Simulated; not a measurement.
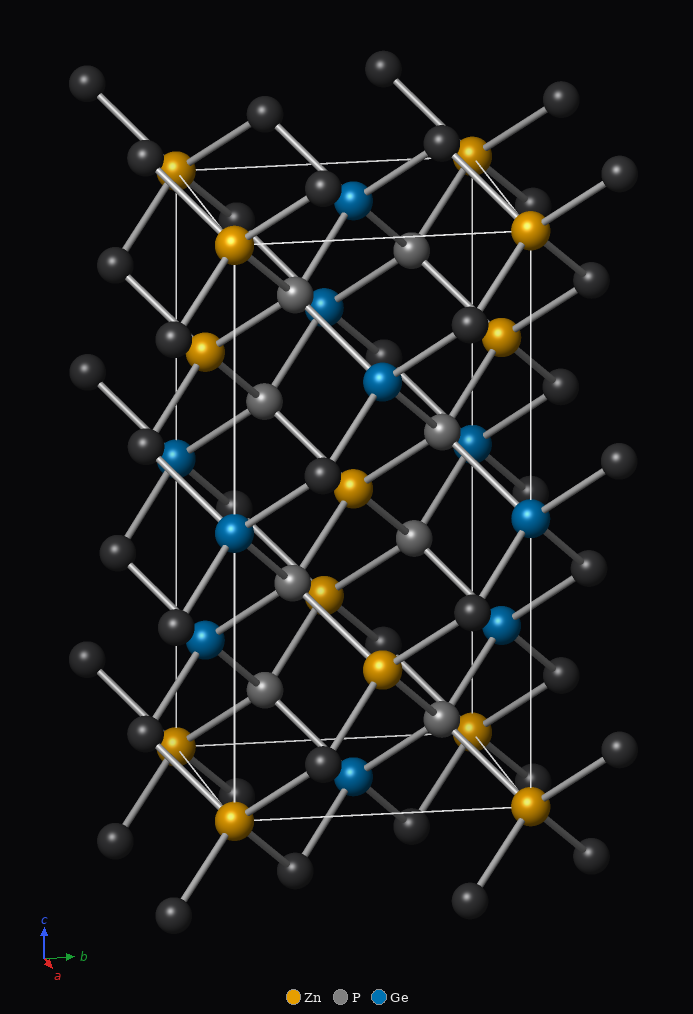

View slightly off an axis, drawn as a ball-and-stick model. The frame is the conventional unit cell; atoms at its boundary are shown with their periodic copies. Every bond is drawn to its end, so some atoms lie outside the box, in fainter colours.

ZnGeP₂, chalcopyrite, space group I-42d (No. 122), a = 5.447 Å, b = 5.447 Å, c = 10.731 Å, α = 90.00°, β = 90.00°, γ = 90.00°. It goes back to a structure type filled with these elements by a generator (whether the compound takes this form wasn't checked). Earlier steps of the study may have refined or changed the cell and positions. It was run through an electronic-structure code as a DFT input.

This one geometry was computed with an electronic-structure code (DFT, plane waves, PAW) at five levels of theory: r2SCAN, PBE, PBE with spin-orbit coupling, PBE0 and HSE06. It was relaxed beforehand with r2SCAN.

Q: Which level gives the highest pressure at this volume, and what does that say about its equilibrium volume?

A: Highest: PBE (2.4 GPa) and PBE with spin-orbit coupling (2.4 GPa), which points to the largest equilibrium volume. Lowest, with the smallest volume: r2SCAN (0.0 GPa). Levels within 0.5 GPa of each other can't be told apart.

Q: How does the band gap change with the level of theory?

A: PBE with spin-orbit coupling: a gap of 1.20 eV, indirect; PBE: a gap of 1.21 eV, indirect; r2SCAN: a gap of 1.43 eV, indirect; HSE06: a gap of 1.89 eV, indirect; PBE0: a gap of 2.54 eV, indirect.

Q: Collect the results in a table.

A:
| level | cutoff (eV) | k-mesh of the run's cell | gap (eV) | pressure (GPa) |
| --- | --- | --- | --- | --- |
| r2SCAN | 500 | 6×6×6 | 1.43 | 0.0 |
| PBE | 420 | 6×6×6 | 1.21 | 2.4 |
| PBE with spin-orbit coupling | 420 | 6×6×6 | 1.20 | 2.4 |
| PBE0 | 420 | 4×4×4 | 2.54 | 0.6 |
| HSE06 | 420 | 4×4×4 | 1.89 | 0.8 |

Gaps are taken on the k-mesh, the band path or extra points of each run.
